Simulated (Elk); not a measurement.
# Density-of-states calculation, with input and output: Ag

- system: Ag (Fm-3m, 4 atoms in the cell)
- method: DFT, PBE, all-electron APW+lo, core hole, Dirac cores, scalar-relativistic bands, no spin polarisation (Elk 11.2.3 (patched build))

The structure was built on a prototype by a generator; it need not be a known phase. It belongs to a series of runs on one base structure; here: hole of 1 electron in 3p3/2 of atom 1 (Ag).

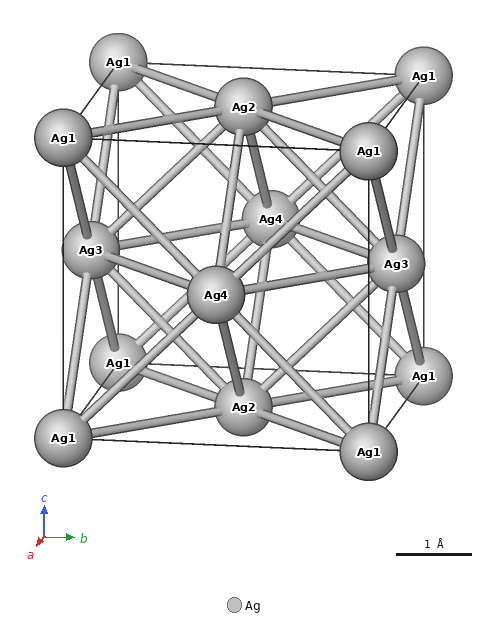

The input geometry (ball-and-stick view of the cell of the calculation, seen slightly off an axis; atoms are numbered from 1 in the order of the input).

The input (elk.in)
```
tasks
  0
  10

xctype
  20

rgkmax
  7.0

gmaxvr
  12.0

lmaxapw
  8

lmaxo
  6

lmaxi
  3

nrmtscf
  1.5

nempty
  10

epspot
  1e-06

epsengy
  1e-05

maxscl
  120

lradstp
  4

swidth
  0.003

sppath
  './'

avec
  7.83645671850 0.00000000000 0.00000000000
  0.00000000000 7.83645671850 0.00000000000
  0.00000000000 0.00000000000 7.83645671850

atoms
  2
  'Ag_h1.in'
  1
  0.000000000000 0.000000000000 0.000000000000   0.000 0.000 0.000
  'Ag.in'
  3
  0.500000000000 0.500000000000 0.000000000000   0.000 0.000 0.000
  0.500000000000 0.000000000000 0.500000000000   0.000 0.000 0.000
  0.000000000000 0.500000000000 0.500000000000   0.000 0.000 0.000

ngridk
  6 6 6

wplot
  150 100 1
  -0.45 0.75
```

Hardware: 1 thread of Intel Xeon @ 2.90GHz (Ice Lake), 64 GiB of memory available, shared host.

Launched with:
```bash
OMP_NUM_THREADS=1 elk
```

Standard output
```
┌─────────────────────────────────┐
│ Elk code version 11.2.3 started │
└─────────────────────────────────┘

Info(readinput): the functional depends on the density's gradient
 twice the muffin-tin radial points are taken where nrmtscf is not given

┌──────────────────┐
│ Current task : 0 │
└──────────────────┘

┌───────────────────┐
│ Current task : 10 │
└───────────────────┘

Info(writedos):
 Total density of states written to TDOS.OUT

 Partial density of states written to PDOS_Sss_Aaaaa.OUT
 for all species and atoms

 Spin-quantisation axis :    0.000000000       0.000000000       1.000000000

 Eigenvalues of a random matrix symmetrised with the site
 symmetries in the Yₗₘ basis written to ELMIREP.OUT for all
 species and atoms. Degenerate eigenvalues correspond to
 irreducible representations of each site symmetry group

 Interstitial density of states written to IDOS.OUT

 Fermi energy is at zero in plots

 DOS units are states/Hartree/unit cell

┌──────────────────┐
│ Elk code stopped │
└──────────────────┘
```

INFO.OUT (set-up, first and last loops)
```
┌─────────────────────────┐
│ Elk code version 11.2.3 │
└─────────────────────────┘

All units are atomic (Hartree, Bohr, etc.)

┌─────────────────────────────────────────────────┐
│ Ground-state run starting from atomic densities │
└─────────────────────────────────────────────────┘

Lattice vectors :
   7.836456719       0.000000000       0.000000000
   0.000000000       7.836456719       0.000000000
   0.000000000       0.000000000       7.836456719

Reciprocal lattice vectors :
  0.8017890652       0.000000000       0.000000000
   0.000000000      0.8017890652       0.000000000
   0.000000000       0.000000000      0.8017890652

Unit cell volume      :    481.2372295
Brillouin zone volume :   0.5154426928

Muffin-tin inner radius fraction :   0.1000000000E-01

Nuclei treated as point charges

Species : 1 (Ag_h1)
 parameters loaded from : Ag_h1.in
 name : silver
 nuclear charge    :   -47.00000000
 electronic charge :    47.00000000
 atomic mass :    196631.6998
 muffin-tin radius :    2.630000000
 number of radial points in muffin-tin :    897
 inner part over the whole radius :   0.9871603681E-02
 number on inner part of muffin-tin    :    645
 approximate nuclear radius :   0.8648227117E-04
 number of mesh points to nuclear radius :    334
 atomic positions (lattice), magnetic fields (Cartesian) :
  1 :   0.00000000  0.00000000  0.00000000    0.00000000  0.00000000  0.00000000

Species : 2 (Ag)
 parameters loaded from : Ag.in
 name : silver
 nuclear charge    :   -47.00000000
 electronic charge :    47.00000000
 atomic mass :    196631.6998
 muffin-tin radius :    2.630000000
 number of radial points in muffin-tin :    897
 inner part over the whole radius :   0.9871603681E-02
 number on inner part of muffin-tin    :    645
 approximate nuclear radius :   0.8648227117E-04
 number of mesh points to nuclear radius :    334
 atomic positions (lattice), magnetic fields (Cartesian) :
  1 :   0.50000000  0.50000000  0.00000000    0.00000000  0.00000000  0.00000000
  2 :   0.50000000  0.00000000  0.50000000    0.00000000  0.00000000  0.00000000
  3 :   0.00000000  0.50000000  0.50000000    0.00000000  0.00000000  0.00000000

Total number of atoms per unit cell :    4
Total muffin-tin volume :    304.8006200
 ratio of muffin-tin to unit cell volume :   0.6333687449

Spin treatment :
 spin-unpolarised

Number of Bravais lattice symmetries :   48
Number of crystal symmetries         :   48
Crystal has inversion symmetry
Real symmetric eigensolver will be used

k-point grid :      6     6     6
k-point offset :    0.000000000       0.000000000       0.000000000
k-point set is reduced with full crystal symmetry group
Total number of k-points :       20

Muffin-tin radius times maximum |G+k| :    7.000000000
 using average radius
Maximum |G+k| for APW functions       :    2.661596958
Maximum (1/2)|G+k|²                   :    3.542049184
Maximum |G| for potential and density :    12.00000000
Constant for pseudocharge density :    8
 order of it for each species :   15  15
 order of it for pair densities of each species (exact exchange by exxq0 0: 15) :   10  10
Radial integration step length :    4

G-vector grid sizes :     30    30    30
Number of G-vectors :    13949

Maximum angular momentum used for
 APW functions            :    8
 outer part of muffin-tin :    6
 inner part of muffin-tin :    3

Total nuclear charge    :   -188.0000000
Total core charge       :    111.0000000
Total valence charge    :    77.00000000
Total excess charge     :    0.000000000
Total electronic charge :    188.0000000

Effective Wigner radius, rₛ :   0.8486023949

Number of empty states         :     40
Total number of valence states :     79
Total number of core states    :    112

Third-order local-orbitals added for an l without core states : T
Total number of local-orbitals :     72

Exchange-correlation functional :     20     0     0
 Perdew-Burke-Ernzerhof, Phys. Rev. Lett. 77, 3865 (1996)
 gradient requirement :    1
 generalised gradient approximation (GGA)

Smearing type :    3
 Fermi-Dirac
Smearing width :   0.3000000000E-02
Effective electronic temperature (K) :    947.3250744

Mixing type :    3
 Broyden mixing, J. Phys. A: Math. Gen. 17, L317 (1984)

Kohn-Sham potential initialised from atomic data

┌──────────────────────────────┐
│ Self-consistent loop started │
└──────────────────────────────┘

┌─────────────────┐
│ Loop number : 1 │
└─────────────────┘

Energies :
 Fermi                       :     0.12237902317522
 sum of occupied eigenvalues :     -12764.902384587
 electron kinetic            :      22219.573444409
 core electron kinetic       :      21426.303931683
 Coulomb                     :     -42873.342194101
 Coulomb potential           :     -34216.638392459
 nuclear-nuclear             :     -2584.8315601394
 electron-nuclear            :     -46443.023201098
 Hartree                     :      6154.5125671355
 Madelung                    :     -25765.022997872
 xc potential                :     -767.83743653729
 exchange                    :     -585.43338885900
 correlation                 :     -10.073409357648
 electron entropic           :    -0.87361166127346E-03
 total energy                :     -21249.276421521

Charges :
 core                        :    111.0000000
 valence                     :    77.00000000
 interstitial                :    4.513623666
 muffin-tins (core leakage)
  species : 1 (Ag_h1)
   atom 1                    :    45.73535209     ( -0.1116232919E-05)
  species : 2 (Ag)
   atom 1                    :    45.91700808     ( -0.1157076930E-05)
   atom 2                    :    45.91700808     ( -0.1157076930E-05)
   atom 3                    :    45.91700808     ( -0.1157076930E-05)
 total in muffin-tins        :    183.4863763
 total calculated charge     :    187.9989482
 total charge                :    188.0000000
 error                       :   0.1051799832E-02

┌─────────────────┐
│ Loop number : 2 │
└─────────────────┘

Energies :
 Fermi                       :     0.12322266383789
 sum of occupied eigenvalues :     -12764.976305982
 electron kinetic            :      22219.771852537
 core electron kinetic       :      21426.206321104
 Coulomb                     :     -42873.748283689
 Coulomb potential           :     -34216.334118464
 nuclear-nuclear             :     -2584.8315601394
 electron-nuclear            :     -46444.145137499
 Hartree                     :      6155.2284139496
 Madelung                    :     -25765.581224457
 xc potential                :     -768.41404005534
 exchange                    :     -585.46217048772
 correlation                 :     -10.073533175427
 electron entropic           :    -0.87896921333802E-03
 total energy                :     -21249.513013784

Charges :
 core                        :    111.0000000
 valence                     :    77.00000000
 interstitial                :    4.503302924
 muffin-tins (core leakage)
  species : 1 (Ag_h1)
   atom 1                    :    45.73364133     ( -0.1116231829E-05)
  species : 2 (Ag)
   atom 1                    :    45.92101858     ( -0.1157079414E-05)
   atom 2                    :    45.92101858     ( -0.1157079414E-05)
   atom 3                    :    45.92101858     ( -0.1157079414E-05)
 total in muffin-tins        :    183.4966971
 total calculated charge     :    187.9989472
 total charge                :    188.0000000
 error                       :   0.1052776408E-02

RMS change in Kohn-Sham potential (target) :   0.1264281309     (  0.1000000000E-05)
Absolute change in total energy (target)   :   0.2365922636     (  0.1000000000E-04)

[... loops left out ...]

┌──────────────────┐
│ Loop number : 17 │
└──────────────────┘

Energies :
 Fermi                       :     0.24179085201075
 sum of occupied eigenvalues :     -12749.391183598
 electron kinetic            :      22232.717956525
 core electron kinetic       :      21425.418861122
 Coulomb                     :     -42884.971715659
 Coulomb potential           :     -34203.975365363
 nuclear-nuclear             :     -2584.8315601394
 electron-nuclear            :     -46479.191874616
 Hartree                     :      6179.0517190961
 Madelung                    :     -25782.984032977
 xc potential                :     -778.13377476062
 exchange                    :     -586.41308587921
 correlation                 :     -10.077310772720
 electron entropic           :    -0.11447325201876E-02
 total energy                :     -21248.745300518

Charges :
 core                        :    111.0000000
 valence                     :    77.00000000
 interstitial                :    4.111666138
 muffin-tins (core leakage)
  species : 1 (Ag_h1)
   atom 1                    :    45.73785309     ( -0.1116241613E-05)
  species : 2 (Ag)
   atom 1                    :    46.05016026     ( -0.1157111821E-05)
   atom 2                    :    46.05016026     ( -0.1157111821E-05)
   atom 3                    :    46.05016026     ( -0.1157111821E-05)
 total in muffin-tins        :    183.8883339
 total calculated charge     :    187.9988567
 total charge                :    188.0000000
 error                       :   0.1143267559E-02

RMS change in Kohn-Sham potential (target) :   0.6064883898E-08 (  0.1000000000E-05)
Absolute change in total energy (target)   :   0.1899446943E-05 (  0.1000000000E-04)

Convergence targets achieved

┌──────────────────┐
│ Loop number : 18 │
└──────────────────┘

Energies :
 Fermi                       :     0.24179084650727
 sum of occupied eigenvalues :     -12749.391184234
 electron kinetic            :      22232.717956146
 core electron kinetic       :      21425.418861040
 Coulomb                     :     -42884.971715539
 Coulomb potential           :     -34203.975365307
 nuclear-nuclear             :     -2584.8315601394
 electron-nuclear            :     -46479.191874440
 Hartree                     :      6179.0517190400
 Madelung                    :     -25782.984032886
 xc potential                :     -778.13377507361
 exchange                    :     -586.41308587697
 correlation                 :     -10.077310772841
 electron entropic           :    -0.11447325267819E-02
 total energy                :     -21248.745300776

Charges :
 core                        :    111.0000000
 valence                     :    77.00000000
 interstitial                :    4.111666140
 muffin-tins (core leakage)
  species : 1 (Ag_h1)
   atom 1                    :    45.73785309     ( -0.1116241936E-05)
  species : 2 (Ag)
   atom 1                    :    46.05016026     ( -0.1157111601E-05)
   atom 2                    :    46.05016026     ( -0.1157111601E-05)
   atom 3                    :    46.05016026     ( -0.1157111601E-05)
 total in muffin-tins        :    183.8883339
 total calculated charge     :    187.9988567
 total charge                :    188.0000000
 error                       :   0.1143267558E-02

┌──────────────────────────────┐
│ Self-consistent loop stopped │
└──────────────────────────────┘

Wrote STATE.OUT
```

File EVALCORE.OUT
```
Species :    1 (Ag_h1), atom :    1
 n =  1, l =  0, k =  1 :   -931.5309936
 n =  2, l =  0, k =  1 :   -137.8453515
 n =  2, l =  1, k =  1 :   -128.2024939
 n =  2, l =  1, k =  2 :   -121.7480976
 n =  3, l =  0, k =  1 :   -25.65517257
 n =  3, l =  1, k =  1 :   -21.81976096
 n =  3, l =  1, k =  2 :   -20.66282752
 n =  3, l =  2, k =  2 :   -13.88773060
 n =  3, l =  2, k =  3 :   -13.65312107

Species :    2 (Ag), atom :    1
 n =  1, l =  0, k =  1 :   -930.0165851
 n =  2, l =  0, k =  1 :   -136.6181500
 n =  2, l =  1, k =  1 :   -126.9323180
 n =  2, l =  1, k =  2 :   -120.4887826
 n =  3, l =  0, k =  1 :   -24.77518875
 n =  3, l =  1, k =  1 :   -20.92281840
 n =  3, l =  1, k =  2 :   -19.78552578
 n =  3, l =  2, k =  2 :   -12.96808091
 n =  3, l =  2, k =  3 :   -12.73903224

Species :    2 (Ag), atom :    2
 n =  1, l =  0, k =  1 :   -930.0165851
 n =  2, l =  0, k =  1 :   -136.6181500
 n =  2, l =  1, k =  1 :   -126.9323180
 n =  2, l =  1, k =  2 :   -120.4887826
 n =  3, l =  0, k =  1 :   -24.77518875
 n =  3, l =  1, k =  1 :   -20.92281840
 n =  3, l =  1, k =  2 :   -19.78552578
 n =  3, l =  2, k =  2 :   -12.96808091
 n =  3, l =  2, k =  3 :   -12.73903224

Species :    2 (Ag), atom :    3
 n =  1, l =  0, k =  1 :   -930.0165851
 n =  2, l =  0, k =  1 :   -136.6181500
 n =  2, l =  1, k =  1 :   -126.9323180
 n =  2, l =  1, k =  2 :   -120.4887826
 n =  3, l =  0, k =  1 :   -24.77518875
 n =  3, l =  1, k =  1 :   -20.92281840
 n =  3, l =  1, k =  2 :   -19.78552578
 n =  3, l =  2, k =  2 :   -12.96808091
 n =  3, l =  2, k =  3 :   -12.73903224
```

File LINENGY.OUT
```
Species : 1 (Ag_h1), atom : 1
 APW functions :
  l = 0, energy derivative = 0 :   0.1500000000
  l = 1, energy derivative = 0 :   0.1500000000
  l = 2, energy derivative = 0 :   0.1500000000
  l = 3, energy derivative = 0 :   0.1500000000
  l = 4, energy derivative = 0 :   0.1500000000
  l = 5, energy derivative = 0 :   0.1500000000
  l = 6, energy derivative = 0 :   0.1500000000
  l = 7, energy derivative = 0 :   0.1500000000
  l = 8, energy derivative = 0 :   0.1500000000
 local-orbital functions :
  l.o. = 1, l = 0, energy derivative = 0 :   0.1500000000
  l.o. = 1, l = 0, energy derivative = 1 :   0.1500000000
  l.o. = 2, l = 1, energy derivative = 0 :   0.1500000000
  l.o. = 2, l = 1, energy derivative = 1 :   0.1500000000
  l.o. = 3, l = 2, energy derivative = 0 :   0.1500000000
  l.o. = 3, l = 2, energy derivative = 1 :   0.1500000000
  l.o. = 4, l = 0, energy derivative = 0 :   0.1500000000
  l.o. = 4, l = 0, energy derivative = 0 :   -3.424987920
  l.o. = 5, l = 1, energy derivative = 0 :   0.1500000000
  l.o. = 5, l = 1, energy derivative = 0 :   -2.050373440
  l.o. = 6, l = 2, energy derivative = 0 :   0.1500000000
  l.o. = 6, l = 2, energy derivative = 0 :  -0.7823572389E-01

Species : 2 (Ag), atom : 1
 APW functions :
  l = 0, energy derivative = 0 :   0.1500000000
  l = 1, energy derivative = 0 :   0.1500000000
  l = 2, energy derivative = 0 :   0.1500000000
  l = 3, energy derivative = 0 :   0.1500000000
  l = 4, energy derivative = 0 :   0.1500000000
  l = 5, energy derivative = 0 :   0.1500000000
  l = 6, energy derivative = 0 :   0.1500000000
  l = 7, energy derivative = 0 :   0.1500000000
  l = 8, energy derivative = 0 :   0.1500000000
 local-orbital functions :
  l.o. = 1, l = 0, energy derivative = 0 :   0.1500000000
  l.o. = 1, l = 0, energy derivative = 1 :   0.1500000000
  l.o. = 2, l = 1, energy derivative = 0 :   0.1500000000
  l.o. = 2, l = 1, energy derivative = 1 :   0.1500000000
  l.o. = 3, l = 2, energy derivative = 0 :   0.1500000000
  l.o. = 3, l = 2, energy derivative = 1 :   0.1500000000
  l.o. = 4, l = 0, energy derivative = 0 :   0.1500000000
  l.o. = 4, l = 0, energy derivative = 0 :   -3.152475314
  l.o. = 5, l = 1, energy derivative = 0 :   0.1500000000
  l.o. = 5, l = 1, energy derivative = 0 :   -1.809750879
  l.o. = 6, l = 2, energy derivative = 0 :   0.1500000000
  l.o. = 6, l = 2, energy derivative = 0 :   0.9250698304E-01

Species : 2 (Ag), atom : 2
 APW functions :
  l = 0, energy derivative = 0 :   0.1500000000
  l = 1, energy derivative = 0 :   0.1500000000
  l = 2, energy derivative = 0 :   0.1500000000
  l = 3, energy derivative = 0 :   0.1500000000
  l = 4, energy derivative = 0 :   0.1500000000
  l = 5, energy derivative = 0 :   0.1500000000
  l = 6, energy derivative = 0 :   0.1500000000
  l = 7, energy derivative = 0 :   0.1500000000
  l = 8, energy derivative = 0 :   0.1500000000
 local-orbital functions :
  l.o. = 1, l = 0, energy derivative = 0 :   0.1500000000
  l.o. = 1, l = 0, energy derivative = 1 :   0.1500000000
  l.o. = 2, l = 1, energy derivative = 0 :   0.1500000000
  l.o. = 2, l = 1, energy derivative = 1 :   0.1500000000
  l.o. = 3, l = 2, energy derivative = 0 :   0.1500000000
  l.o. = 3, l = 2, energy derivative = 1 :   0.1500000000
  l.o. = 4, l = 0, energy derivative = 0 :   0.1500000000
  l.o. = 4, l = 0, energy derivative = 0 :   -3.152475314
  l.o. = 5, l = 1, energy derivative = 0 :   0.1500000000
  l.o. = 5, l = 1, energy derivative = 0 :   -1.809750879
  l.o. = 6, l = 2, energy derivative = 0 :   0.1500000000
  l.o. = 6, l = 2, energy derivative = 0 :   0.9250698304E-01

Species : 2 (Ag), atom : 3
 APW functions :
  l = 0, energy derivative = 0 :   0.1500000000
  l = 1, energy derivative = 0 :   0.1500000000
  l = 2, energy derivative = 0 :   0.1500000000
  l = 3, energy derivative = 0 :   0.1500000000
  l = 4, energy derivative = 0 :   0.1500000000
  l = 5, energy derivative = 0 :   0.1500000000
  l = 6, energy derivative = 0 :   0.1500000000
  l = 7, energy derivative = 0 :   0.1500000000
  l = 8, energy derivative = 0 :   0.1500000000
 local-orbital functions :
  l.o. = 1, l = 0, energy derivative = 0 :   0.1500000000
  l.o. = 1, l = 0, energy derivative = 1 :   0.1500000000
  l.o. = 2, l = 1, energy derivative = 0 :   0.1500000000
  l.o. = 2, l = 1, energy derivative = 1 :   0.1500000000
  l.o. = 3, l = 2, energy derivative = 0 :   0.1500000000
  l.o. = 3, l = 2, energy derivative = 1 :   0.1500000000
  l.o. = 4, l = 0, energy derivative = 0 :   0.1500000000
  l.o. = 4, l = 0, energy derivative = 0 :   -3.152475314
  l.o. = 5, l = 1, energy derivative = 0 :   0.1500000000
  l.o. = 5, l = 1, energy derivative = 0 :   -1.809750879
  l.o. = 6, l = 2, energy derivative = 0 :   0.1500000000
  l.o. = 6, l = 2, energy derivative = 0 :   0.9250698304E-01
```

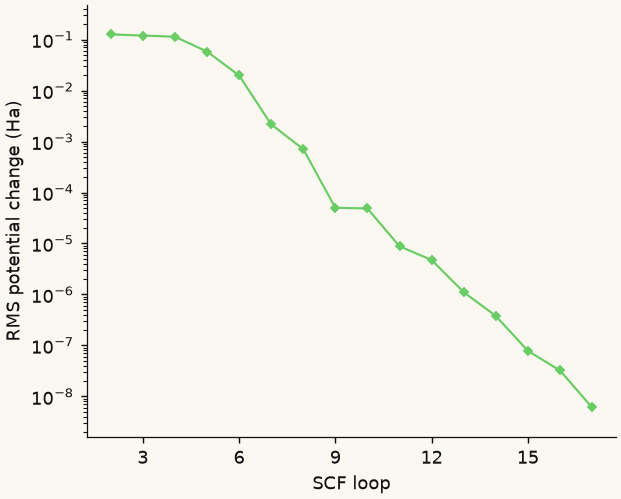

Convergence of the self-consistent field: RMS potential change against the SCF loop. The residual falls at every step.

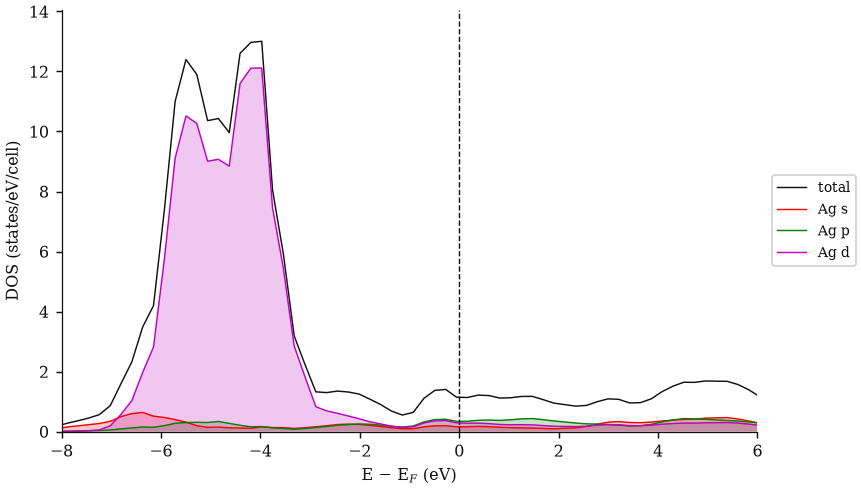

Density of states (resolved by atom and angular momentum inside the muffin-tin spheres), with energies from the Fermi level.

Key numbers

```json
{"quantity": "outcome", "value": "converged"}
{"quantity": "space group (tolerance 0.01 Å)", "value": "Fm-3m (225)"}
{"quantity": "total energy", "value": "−21248.745301 hartree"}
{"quantity": "Fermi energy", "value": "0.241791 hartree"}
{"quantity": "wall time", "value": "45 s"}
{"quantity": "peak memory", "value": "0.07 GiB"}
```
